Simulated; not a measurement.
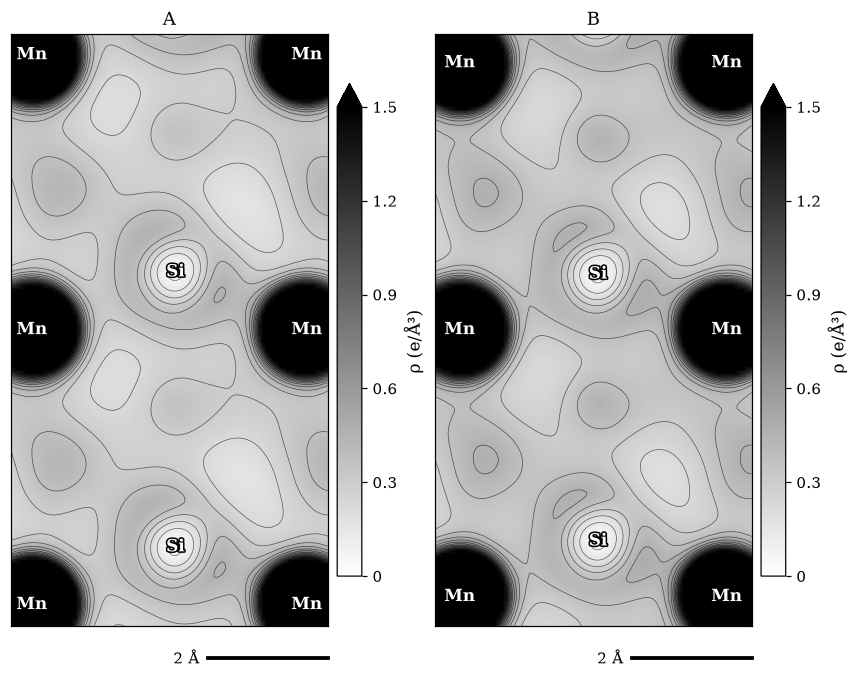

MnSi. The valence electron density of two cells that differ in size, on the (010) plane of each (indices in the axes of the calculation cell), at one length scale and on one colour scale: A has 12.2 Å³ an atom and B 11.2.

Space group P2₁3; a generated structure, not necessarily the stable one; spin-polarised.

These are results of DFT PBE, scalar-relativistic, plane waves, PAW, not measurements.

The density is the valence pseudo-density of a PAW calculation; it isn't the true density close to the nuclei.

The larger cell:

```
Mn Si
1.0
     4.60635    0.00000    0.00000
     0.00000    4.60635    0.00000
     0.00000    0.00000    4.60635
Mn Si
4 4
Direct
  0.13441 0.13441 0.13441
  0.86559 0.63441 0.36559
  0.36559 0.86559 0.63441
  0.63441 0.36559 0.86559
  0.84443 0.84443 0.84443
  0.15557 0.34443 0.65557
  0.65557 0.15557 0.34443
  0.34443 0.65557 0.15557
```

The smaller cell: a = 4.472 Å, b = 4.472 Å, c = 4.472 Å, α = 90.00°, β = 90.00°, γ = 90.00°.

Q: What does the compression do to the bonding and the properties?

A: From the larger cell to the smaller, one Mn–Si contact goes from 2.41 to 2.35 Å, and the density at its midpoint from 0.42 to 0.46 e/Å³; the pressure goes from −11 to 7 GPa.

Of two timed runs behind this (PBE relaxation; inputs of 8 atoms), the shorter took 67 s of wall time and the longer 72 s, on one thread of Intel Xeon 6975P-C (Granite Rapids). Launch command: `dft run input.yaml --threads 1 --pin off --max-ram 2560MiB --backend cpu --events-out ev --progress --plain --runs-dir out`. The hosts were shared, and the program was a development build.
